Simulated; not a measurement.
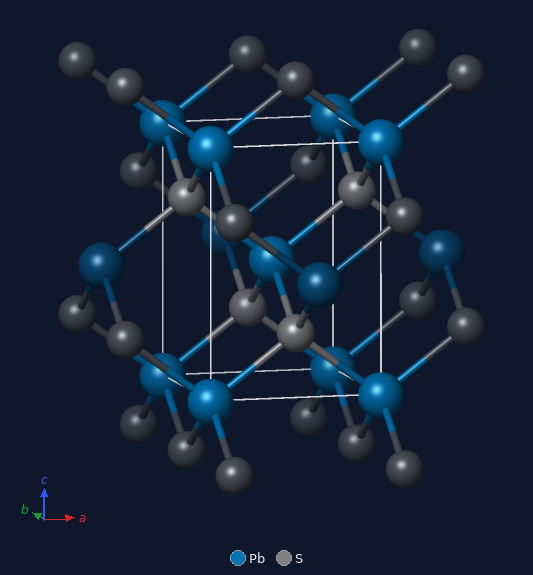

The image is a ball-and-stick drawing of a crystal, viewed slightly off an axis. The lines enclose the conventional unit cell; boundary atoms appear with their images. Bonds that leave the box are completed with the atoms at their other ends, in fainter colours.

PbS, space group Imm2 (No. 44), a = 4.555 Å, b = 4.782 Å, c = 6.602 Å, α = 90.00°, β = 90.00°, γ = 90.00°. The structure comes from a structure type filled with these elements by a generator (whether the compound takes this form wasn't checked). The cell was then strained or its atoms displaced on purpose. It went into a calculation with the program.

This one geometry was computed with an electronic-structure code (DFT, plane waves, PAW) at three levels of theory: PBE, r2SCAN and HSE06. It was relaxed with r2SCAN and then strained.

How does the band gap change with the level of theory?

PBE: a gap of 0.81 eV, indirect; r2SCAN: a gap of 0.97 eV, indirect; HSE06: a gap of 1.30 eV, indirect.

Collect the results in a table.

| level | cutoff (eV) | k-mesh of the run's cell | gap (eV) | pressure (GPa) |
| --- | --- | --- | --- | --- |
| PBE | 420 | 6×6×6 | 0.81 | 0.7 |
| r2SCAN | 500 | 6×6×6 | 0.97 | -0.1 |
| HSE06 | 420 | 4×4×4 | 1.30 | 0.0 |

Gaps are taken on the k-mesh, the band path or extra points of each run.

Wall times with 2 atoms in the input: PBE single point, 2.4 s; r2SCAN single point, 5.1 s; HSE06 single point, 25 s. They ran on 4 threads (processor not recorded). This isn't a like-for-like benchmark. The program was a development build.
